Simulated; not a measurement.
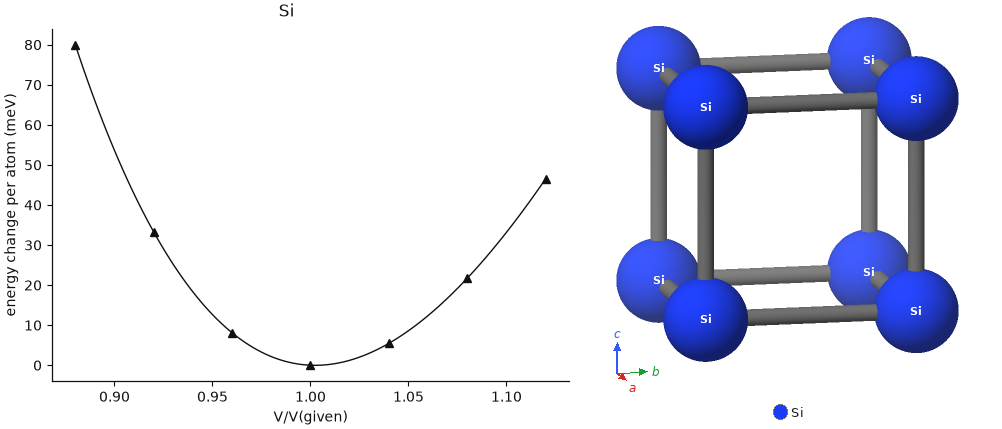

The figure shows the energy change per atom against V/V(given) for Si, space group Pm-3m (No. 221). The conventional cell is drawn beside the plot.

Structure:
```
Si
1.0
     2.58952    0.00000    0.00000
     0.00000    2.58952    0.00000
     0.00000    0.00000    2.58952
Si
1
Direct
  0.00000 0.00000 0.00000
```

Calculation: plane-wave DFT, scalar-relativistic PAW made under PBE with cores redone for the functional, no dispersion; the given relaxed cell is scaled uniformly, energy at zero smearing counts from the unscaled cell, pressure at the given Fermi-Dirac smearing is positive in compression. Level: BLYP, no spin polarisation.

- wave cutoff: 420 eV
- smearing width: 0.1 eV
- k mesh: 14×14×14

V(given) is 17.36 Å³/atom.

This calculation gives: equilibrium volume 17.41 Å³/atom and bulk modulus 77.0 GPa.

Now the level changes from BLYP to revPBE, each curve being scaled from that level's own relaxed cell. How do these quantities change?

The equilibrium volume falls from 17.41 to 16.42 Å³/atom (−5.7 %) and the bulk modulus rises from 77.0 to 99.5 GPa (+29 %).

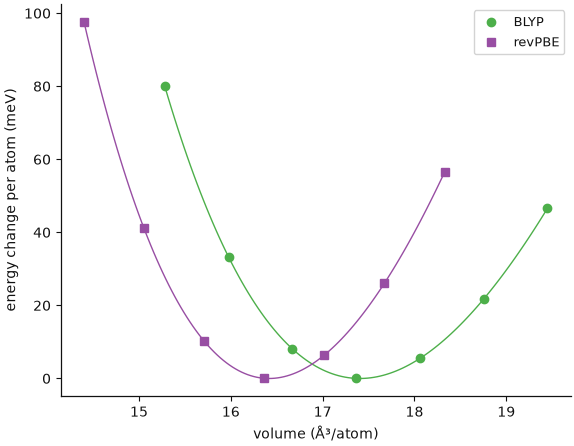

The two results together.

V0 and the bulk modulus come from third-order Birch–Murnaghan fits.

Wall-clock times: revPBE equation of state (7 runs), 0.3 to 0.41 s each; BLYP equation of state (7 runs), 0.49 to 0.72 s each. They ran on 2 threads (processor not recorded). The times give a sense of scale, and aren't a controlled comparison. The program was a development build.
